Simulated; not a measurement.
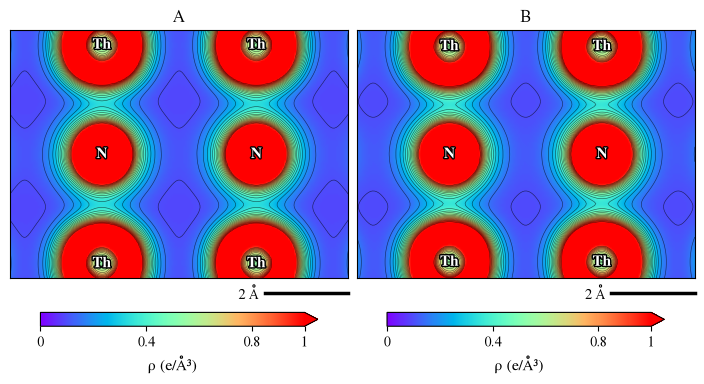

ThN. The valence electron density of two cells that differ in size, on the (101̄) plane of each (indices in the axes of the calculation cell), at one length scale and on one colour scale; one has 17.3 and the other 18.0 Å³ an atom.

Level of theory: DFT r2SCAN, scalar-relativistic, plane waves, PAW.

In a PAW calculation such maps are meaningful between the atoms, not at the nuclei.

**Which panel shows the smaller cell, and what does the compression change?**

Panel B is the smaller cell, by 4 % in volume. From the larger cell to the smaller, the shortest Th–N contact goes from 2.62 to 2.58 Å, and the density at its midpoint from 0.36 to 0.39 e/Å³; the pressure goes from −7 to 0.0 GPa.

Of two timed runs behind this (r2SCAN single point; inputs of 2 atoms), the shorter took 7.2 s of wall time and the longer 22 s, on 2 threads (processor not recorded). The program was a development build.
